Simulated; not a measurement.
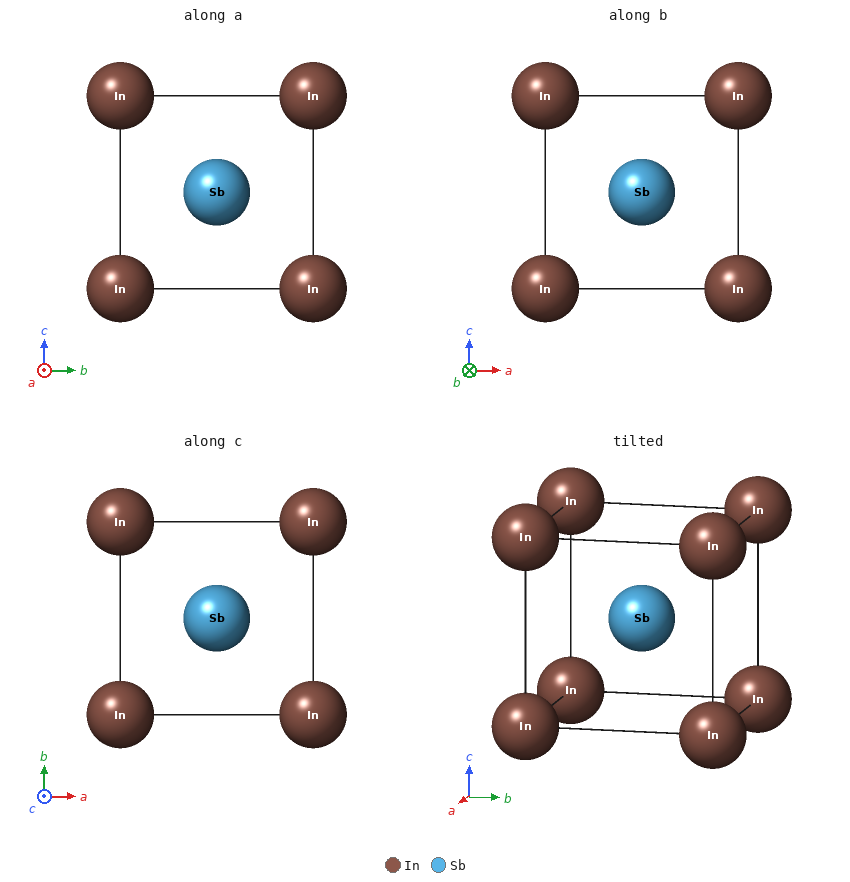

View along the a axis, along the b axis, along the c axis and slightly off an axis, drawn as a spheres-only model. The frame is the conventional unit cell; atoms at its boundary are shown with their periodic copies.

Lattice parameters: a = 3.7690 Å, b = 3.7690 Å, c = 3.7690 Å, α = 90.000°, β = 90.000°, γ = 90.000°.

Give the structure in the form of a CIF in P1 with every atom of the cell.

Answer.
```cif
data_structure
_symmetry_space_group_name_H-M 'P 1'
_symmetry_Int_Tables_number 1
_cell_length_a 3.7690
_cell_length_b 3.7690
_cell_length_c 3.7690
_cell_angle_alpha 90.000
_cell_angle_beta 90.000
_cell_angle_gamma 90.000
_cell_volume 53.54
loop_
_atom_site_label
_atom_site_type_symbol
_atom_site_fract_x
_atom_site_fract_y
_atom_site_fract_z
_atom_site_occupancy
In1 In 0.0000 0.0000 0.0000 1
Sb1 Sb 0.5000 0.5000 0.5000 1
```

It goes back to a structure type filled with these elements by a generator (whether the compound takes this form wasn't checked). Earlier steps of the study may have refined or changed the cell and positions. It was run through an electronic-structure code as a DFT input.

The PBE single point behind this (2 atoms in its input) took 1 s of wall time on 4 threads of Arm Neoverse N1. Command: `dft run input.yaml --threads 4 --pin off --max-ram 3686MiB --backend cpu --events-out ev --progress --plain --runs-dir out`. The host was shared with other jobs. The program was a development build.
